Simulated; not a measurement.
**Band-structure calculation, with input and output: InGa5As6 (part 1 of 2)**

- system: InGa5As6 (P-4m2, 12 atoms in the cell)
- method: DFT PBE, scalar-relativistic, plane waves, PAW, no spin polarisation

The structure was made by a generator, so it may or may not be a known phase. Figures and captions count atoms from 1; the log counts them from 0 in places.

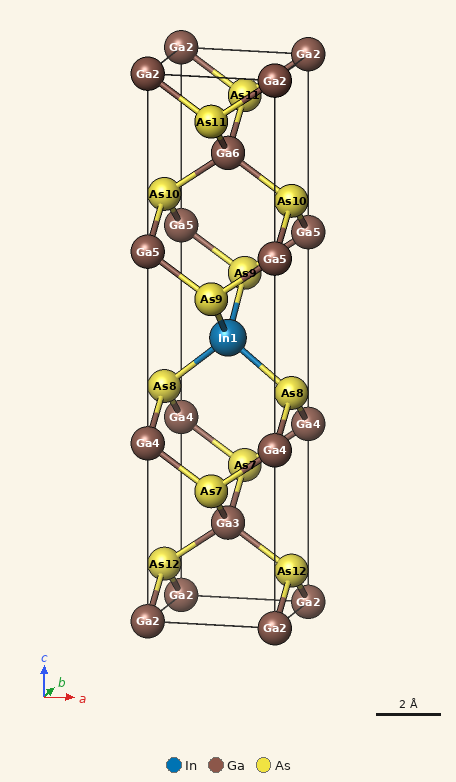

The input geometry (ball-and-stick view of the cell of the calculation, seen slightly off an axis; atoms are numbered from 1 in the order of the input). An atom can appear more than once, as a periodic image.

## The input
```yaml
crystal:
  lattice:
    - [4.1097933, 0.0, 0.0]
    - [0.0, 4.1097933, 0.0]
    - [0.0, 0.0, 17.5117382]
  atoms:
    - { symbol: In, position: [0.5, 0.5, 0.5] }
    - { symbol: Ga, position: [0.0, 0.0, 0.0] }
    - { symbol: Ga, position: [0.5, 0.5, 0.162448] }
    - { symbol: Ga, position: [0.0, 0.0, 0.324987] }
    - { symbol: Ga, position: [0.0, 0.0, 0.675013] }
    - { symbol: Ga, position: [0.5, 0.5, 0.837552] }
    - { symbol: As, position: [0.5, 0.0, 0.243662] }
    - { symbol: As, position: [0.0, 0.5, 0.40556] }
    - { symbol: As, position: [0.5, 0.0, 0.59444] }
    - { symbol: As, position: [0.0, 0.5, 0.756338] }
    - { symbol: As, position: [0.5, 0.0, 0.918787] }
    - { symbol: As, position: [0.0, 0.5, 0.081213] }
basis:
  ecutwfc: 420
kpoints:
  mp_grid: { grid: [10, 10, 2] }
  band_path:
    path:
      - [[0.0, 0.0, 0.0], [0.0, 0.5, 0.0], [0.5, 0.5, 0.0], [0.0, 0.0, 0.0], [0.0, 0.0, 0.5], [0.0, 0.5, 0.5], [0.5, 0.5, 0.5], [0.0, 0.0, 0.5]]
      - [[0.0, 0.5, 0.0], [0.0, 0.5, 0.5]]
      - [[0.5, 0.5, 0.0], [0.5, 0.5, 0.5]]
    npoints: 10
hamiltonian:
  xc: pbe
scf:
  occupations: { method: gaussian, width: 0.1 }
  n_extra_bands: 30
output:
  forces: true
  stress: true
  eigenvalues: true
  populations: true
  dos: { projected: true, de: 0.02, nscf_kmesh: { grid: [12, 12, 3] } }
  bader: false
  write_density: true
  write_potential: true
  elf: true
  volumetric_format: npy
```

Machine: 4 threads of Arm Neoverse V2, 24 GiB of memory available, shared host.

Run as:
```bash
dft run input.yaml --threads 4 --pin off --max-ram 8192MiB --backend cpu --events-out ev --progress --plain --runs-dir out
```

## Output
```
scf.n_extra_bands = 30 over 84 filled bands (N_el = 168.0): the run solves 114 bands
Engine: dft, aarch64-unknown-linux-gnu
Pseudopotentials: kind: paw
Pseudopotential: In, paw, valence charge 13, recommended cutoff 420 eV (normal), In.paw
Pseudopotential: Ga, paw, valence charge 13, recommended cutoff 420 eV (normal), Ga.paw
Pseudopotential: As, paw, valence charge 15, recommended cutoff 420 eV (normal), As.paw
Functional definition: PBE
  parameter kappa = 0.804
  parameter beta = 0.06672455060314922
  exchange = pbe_x(kappa = kappa, mu = beta*pi^2/3)
  correlation = pbe_c(beta = beta)
Crystal: 12 atoms, lattice volume = 295.780 Å³
Basis set: ecut = 420 eV, 5779 PW (Γ), exchange–correlation on 60×60×240 points (8 copies of the dense FFT grid, shifted against one another)
Bands: 114, of which v1, the nominal top of the filled ones, is band 84 counted from 1 (83 counted from 0)
Symmetry: 8 space group operations
Space group: P-4m2 (ITA 115), of the structure as read, at distance tolerance 6.7e-5 Å
k-points: 42 of 200
Non-local potential: In, projectors of the file, l = 0: 2, l = 1: 2, l = 2: 2, l = 3: 2
Non-local potential: Ga, projectors of the file, l = 0: 2, l = 1: 2, l = 2: 3, l = 3: 1
Non-local potential: As, projectors of the file, l = 0: 2, l = 1: 2, l = 2: 3, l = 3: 1
PAW form: soft (Blöchl's): semilocal exchange-correlation on the pseudo side does not see the compensation charge
PAW one-centre angular grid: In, 590 points (default); XC on 64 Gauss nodes
PAW one-centre angular grid: Ga, 590 points (default); XC on 64 Gauss nodes
PAW one-centre angular grid: As, 590 points (default); XC on 64 Gauss nodes
Initial density: superposition of atomic densities (neutral atoms: chi_scale 0, normalization atom), corrected by the library's trained network
Initial wavefunctions: pseudopotential atomic-orbital guess
Functional: x = pbe(κ = 0.804, μ = 0.2195149727645171), c = pbe(β = 0.06672455060314922)
SCF iter   1: F=—  HF=-53653.650882 eV  |F-HF|=—  |Δ(HF+E_count)|=         —  Δρ=1.95e-3  dr2=2.43e-2  ethr=1.77e-3  ⟨swp⟩=5.2  Hψ=17203  notcnv=0  defer=212
preconditioner: auto → LDOS  [insulator: Δε(μ)=0.706 eV  Ē_g=15.926 eV  σ=0.100 eV  W_gap=0.78  n_scr=84 (ndim 8)  ℏωp=22.4 eV  f_vac=0.104  D(μ)=0.23/eV (n_scr^D=2)  ε∞_Penn≈3.0  β→1.0]
SCF iter   2: F=—  HF=-53653.656432 eV  |F-HF|=—  |Δ(HF+E_count)|=   5.55e-3  Δρ=2.37e-3  dr2=6.83e-2  ethr=1.45e-5  ⟨swp⟩=2.0  Hψ=7908  notcnv=0  defer=838
SCF iter   3: F=—  HF=-53653.644354 eV  |F-HF|=—  |Δ(HF+E_count)|=   1.21e-2  Δρ=6.94e-4  dr2=3.12e-2  ethr=1.45e-5  ⟨swp⟩=2.0  Hψ=6320  notcnv=0  defer=838
SCF iter   4: F=—  HF=-53653.640998 eV  |F-HF|=—  |Δ(HF+E_count)|=   3.36e-3  Δρ=2.41e-4  dr2=3.28e-4  ethr=1.45e-5  ⟨swp⟩=1.5  Hψ=4859  notcnv=0  defer=634
SCF iter   5: F=—  HF=-53653.640804 eV  |F-HF|=—  |Δ(HF+E_count)|=   1.94e-4  Δρ=7.98e-5  dr2=2.63e-5  ethr=1.95e-7  ⟨swp⟩=2.0  Hψ=6561  notcnv=0  defer=595
SCF iter   6: F=—  HF=-53653.640881 eV  |F-HF|=—  |Δ(HF+E_count)|=   7.71e-5  Δρ=3.69e-5  dr2=2.15e-5  ethr=1.56e-8  ⟨swp⟩=2.0  Hψ=6956  notcnv=0  defer=365
SCF iter   7: F=—  HF=-53653.640878 eV  |F-HF|=—  |Δ(HF+E_count)|=   2.65e-6  Δρ=1.20e-5  dr2=5.01e-7  ethr=1.28e-8  ⟨swp⟩=2.0  Hψ=4430  notcnv=0  defer=365
SCF iter   8: F=-53653.640878 eV  HF=-53653.640878 eV  |F-HF|=3.01e-8  |Δ(HF+E_count)|=   4.44e-8  Δρ=4.07e-6  dr2=9.19e-8  ethr=5.95e-11  ⟨swp⟩=14.2  Hψ=36012  notcnv=0
SCF 1 converged in 8 iterations: F = -53653.640878 eV  dr2 = 9.19e-8
  Residual-converged pass: ⟨swp⟩=1.1  Hψ=4962  notcnv=0  max |occ|·‖R‖ = 7.0e-9 eV (tolerance 1.0e-8 eV)  dr2=9.19e-8  dr2_onsite=3.89e-8  max |Δocc| = 7.6e-12
  greatest PAW one-centre occupation: 0.999 electrons in one spin orbital (limit 2), on the As atom at site 8 (counted from 0), in its partial waves of l = 2
```

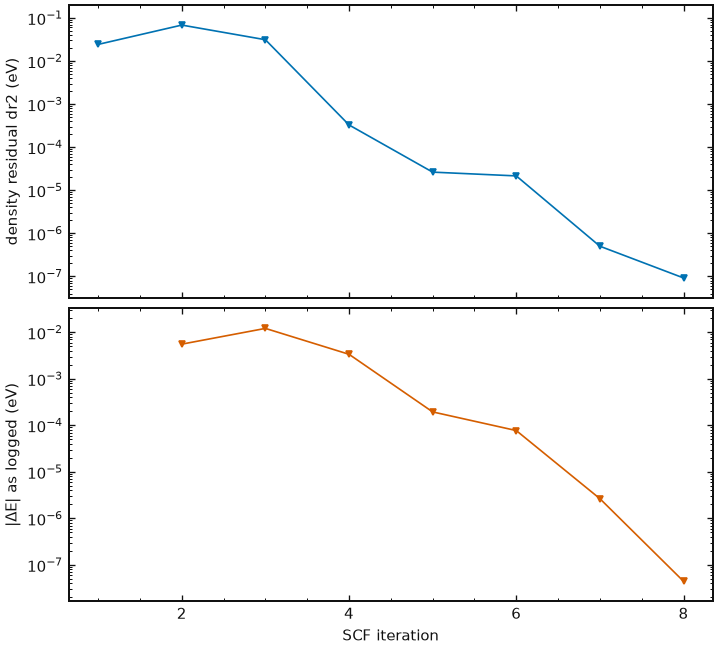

Convergence of the self-consistent field: density residual dr2 and size of the energy change against the SCF iteration. The residual comes down, with one marked jump up, by a factor of about 3, at step 2.

```
NSCF: frozen V_eff on 93 k-points
NSCF: frozen V_eff on 56 k-points
SCF converged after 8 iterations
Free energy (F): -53653.640878 eV
Harris-Foulkes:  -53653.640878 eV  (|F-HF|=3.01e-8)
Internal energy: -53653.639708 eV  (E = F + TS)
E sigma→0 (E₀):  -53653.640293 eV
Entropy (-TS):   -0.001170 eV (-0.098 meV/atom)
Fermi energy:    7.545019 eV
--- Per-component energies (eV) ---
  E_band       = -1969.523079
  E_kinetic    = 1436.089718
  E_local      = -23523.111915  (includes V_loc(G=0)·N_el)
  E_nonlocal   = -1532.226434
  E_hartree    = 11741.047589
  E_xc         = -1032.897018
  E_vxc        = -860.652104  (∫ρ·V_xc dr)
  E_paw        = -25112.811422  (= ΣΔE_a)
  E_vpaw       = -971.724536  (= ΣTr[D̂ρ^β])
  E_aug_tail   = -0.000507  (compensation charges beyond the density's cutoff)
  E_ewald      = -15629.729718
  E_smearing   = -0.001170  (= −TS)
  E_closure    = 0.000000  (closes the sum)
  Σ components = -53653.640878   (vs F -53653.640878, Δ=0.00e0)
--- Forces (eV/Å), atoms counted from 1 ---
  atom   1  In     0.00000000     0.00000000     0.00000000
  atom   2  Ga     0.00000000     0.00000000     0.00000000
  atom   3  Ga    -0.00000000     0.00000000    -0.00195494
  atom   4  Ga     0.00000000     0.00000000     0.00894437
  atom   5  Ga     0.00000000     0.00000000    -0.00894437
  atom   6  Ga    -0.00000000     0.00000000     0.00195494
  atom   7  As     0.00000000     0.00000000    -0.00074785
  atom   8  As     0.00000000     0.00000000     0.00875977
  atom   9  As     0.00000000     0.00000000    -0.00875977
  atom  10  As     0.00000000     0.00000000     0.00074785
  atom  11  As     0.00000000     0.00000000     0.00047255
  atom  12  As    -0.00000000     0.00000000    -0.00047255
  max |Σ_I F_I| component: 6.31e-28 eV/Å
--- Stress (GPa, compression-positive) ---
        0.001281       0.000000       0.000000
        0.000000       0.001281       0.000000
       -0.000000       0.000000       0.006167
  P = ⅓ Tr σ = 0.0029 GPa (0.029 kbar)
--- Band table (eV; the first three rows and the last of 42) ---
  k-point 0: bands = ["-27.6413", "-27.6413", "-27.6408", "-27.6405", "-27.6388", "-27.6388", "-27.6384", "-27.6384", "-27.6379", "-27.6379", "-27.6374", "-27.6374", "-27.6329", "-27.6328", "-27.6323", "-27.6319", "-27.6311", "-27.6311", "-27.6308", "-27.6306", "-27.5471", "-27.5471", "-27.5427", "-27.5427", "-27.5374", "-27.5374", "-27.5301", "-27.5299", "-27.5273", "-27.5272", "-7.3346", "-7.3249", "-7.3058", "-7.2759", "-7.2517", "-7.2514", "-7.2514", "-7.2467", "-7.2467", "-7.2359", "-7.2359", "-7.2214", "-7.2214", "-7.2106", "-7.2104", "-7.2104", "-7.2099", "-7.1986", "-7.1901", "-7.1894", "-7.1893", "-7.1843", "-7.1761", "-7.1715", "-7.1682", "-6.9544", "-6.8078", "-6.8078", "-6.7468", "-6.7411", "-4.8043", "-4.4629", "-4.2967", "-3.4141", "-3.3200", "-2.5796", "1.0323", "2.2772", "2.3225", "4.6918", "4.7151", "4.9564", "4.9564", "5.3157", "5.3157", "5.5500", "5.5500", "6.4639", "6.4639", "6.6827", "6.6827", "7.4069", "7.4273", "7.4902", "7.4902", "8.9339", "8.9723", "9.1546", "9.2432", "9.6622", "9.8510", "10.1068", "10.2413", "10.3941", "10.4346", "11.2182", "11.2182", "11.2559", "12.5453", "12.5453", "12.6714", "12.6714", "14.4528", "14.8577", "14.9352", "15.0658", "15.0658", "15.1923", "15.1923", "15.4872", "15.7538", "16.7850", "16.8457", "17.0347"]
```

Time and hardware: the PBE single point behind this (12 atoms in its input) took 2.9 min of wall time on 4 threads of Arm Neoverse V2. The machine was shared, and the program was a development build.
